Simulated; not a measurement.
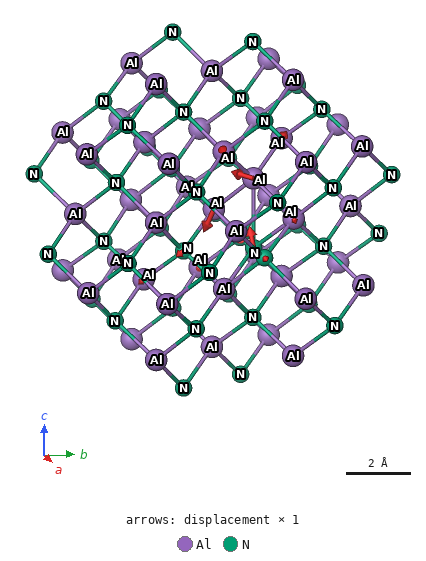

This is a relaxation of a defect cell of composition Al33N32. The starting structure is drawn; red arrows show the displacements, at their true length.

Style: ball-and-stick. Shown: the atoms within 5.8 Å of the atom that moves most (axes of the cell of the calculation (origin shifted)), slightly off an axis.

Computed with DFT, PBEsol, PAW, plane waves. Settings: plane-wave cutoff 420 eV; k-point mesh 1 × 1 × 1; mesh shifted by (0.25, 0.25, 0.25); collinear spin; atoms relaxed in a fixed cell; force threshold 0.03 eV/Å; at most 80 steps.

### What happened in the run?

Over 14 accepted moves (17 points after the start) the energy falls by 15.243 eV per cell of the calculation. The largest force component goes from 8.3 to 0.021 eV/Å. The line search rejected the trial steps at points 12, 14 of the run, counted from 0. 1 step only repeated the SCF at the same geometry. The largest moves, 0.88 Å, are those of Al atoms. By element the largest moves are Al 0.88 Å, N 0.71 Å. The cell doesn't change. Among the contacts that change: Al–N 3.128 → 2.053 Å, Al–Al 1.904 → 2.883 Å, Al–Al 1.855 → 2.312 Å, Al–Al 1.897 → 2.313 Å. Near contacts open: Al–Al (1.90 → 2.88 Å). Bond angles that change, for instance: N–Al–N 178.4° → 105.9°, Al–N–Al 109.8° → 173.8°, Al–Al–N 108.4° → 55.8°. The run took 68 s on 8 threads of Intel(R) Xeon(R) 6975P-C, peak memory 1.8 GiB.
